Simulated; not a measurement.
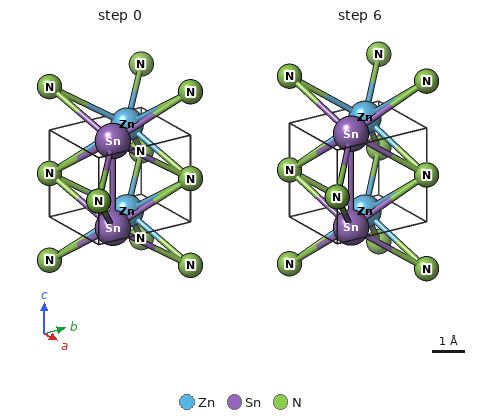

The structure of crystalline ZnSnN (a generated structure, set up in P-6m2) (coarse preliminary run) before (left) and after (right) a relaxation, at one scale.

The picture is a ball-and-stick view of the cell of the calculation, seen slightly off an axis.

Computed with an electronic-structure code, DFT PBE, scalar-relativistic, plane waves, PAW.

Input
```yaml
crystal:
  lattice:
    - [4.5770107416, 0.0, 0.0]
    - [-2.2885053708, 3.9638075757, 0.0]
    - [0.0, 0.0, 2.8359608943]
  atoms:
    - { symbol: Zn, position: [0.3333333333, 0.6666666667, 0.0] }
    - { symbol: Sn, position: [0.6666666667, 0.3333333333, 0.0] }
    - { symbol: "N", position: [0.0, 0.0, 0.5] }
basis:
  ecutwfc: 420
kpoints:
  mp_grid: { grid: [6, 6, 6] }
hamiltonian:
  xc: pbe
scf:
  occupations: { method: gaussian, width: 0.1 }
  lower_state_search: "off"
output:
  forces: true
  stress: true
  eigenvalues: true
relax:
  adjacent_minimum: "off"
  f_tol: 0.04
  max_steps: 70
  cell: { stress_tol: 0.4 }
```

Run as
```bash
dft run input.yaml --threads 1 --pin off --max-ram 2048MiB --backend cpu --events-out ev --progress --plain --runs-dir out
```

### What changed between the two?

The atoms keep their places relative to the cell (all moves are under 0.005 Å). The volume changes by +2.1 %, with a = b 4.577 → 4.449 Å (−2.8 %), c 2.836 → 3.064 Å (+8.0 %). Among the contacts that change: Sn2–Sn2 2.836 → 3.064 Å, Zn1–Sn2 2.643 → 2.568 Å, Sn2–N3 2.999 → 2.991 Å, Zn1–N3 2.999 → 2.991 Å. The space group stays P-6m2 (No. 187). The energy falls by 36.7 meV per atom in 3 accepted moves (6 points after the start). All forces vanish by symmetry, so only the cell relaxes. The pressure goes from 0.92 to 0.12 GPa. The line search rejected the trial step at point 2 of the run, counted from 0. At 2 points the geometry stayed and the basis and grid were re-selected for the new cell (energy shift of 1.7 meV per atom at most each time). Cost: 22 s on 1 thread of Arm Neoverse V2, on a shared host, peak memory 0.35 GiB.
